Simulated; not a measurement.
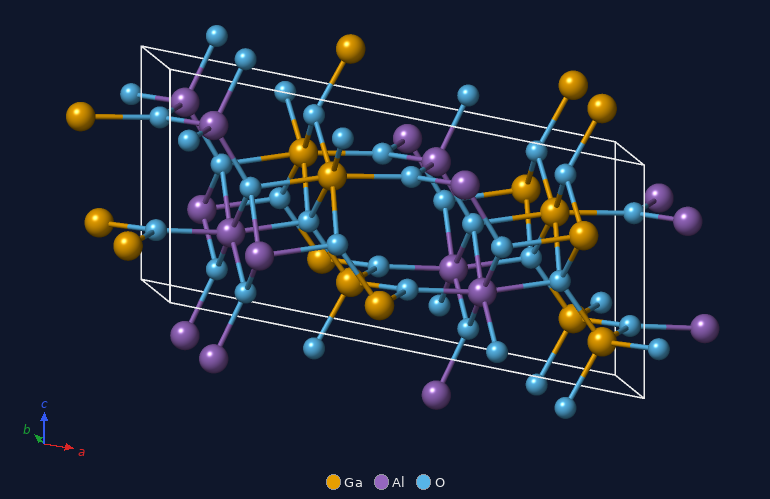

A ball-and-stick rendering, viewed slightly off an axis. One conventional unit cell is framed, with atoms on its boundary repeated. Atoms of adjacent cells appear where they bond to atoms in the box.

AlGaO₃, space group Cm (No. 8), a = 12.06 Å, b = 2.97 Å, c = 5.71 Å, α = 90.00°, β = 103.83°, γ = 90.00°.

Theory: DFT, r2SCAN, plane waves, PAW. Numerical settings: an energy cutoff of 500 eV, k-points about 0.27 Å⁻¹ apart, no spin polarisation.

Classify it as metallic or gapped, with the value.

An insulator at this level, with a gap of 3.97 eV, indirect; the smallest direct gap is 4.13 eV.

Would the cell expand or shrink if it could?

The computed pressure is 0.0 GPa, close to zero.

Origin of the cell: a structure type filled with these elements by a generator (whether the compound takes this form wasn't checked). Earlier steps of the study, as a rule a relaxation of our own, may have changed the cell and positions, so they can lie some per cent off the listed ones. It went into a calculation with the program.

The r2SCAN single point behind this (10 atoms in its input) took 11 s of wall time on 4 threads of AMD EPYC 9R45 (Zen 5), with a peak memory of 0.89 GiB. Command: `dft run input.yaml --threads 4 --pin off --max-ram 6451MiB --backend cpu --events-out ev --progress --plain --runs-dir out`. The host was shared with other jobs. The program was a development build.
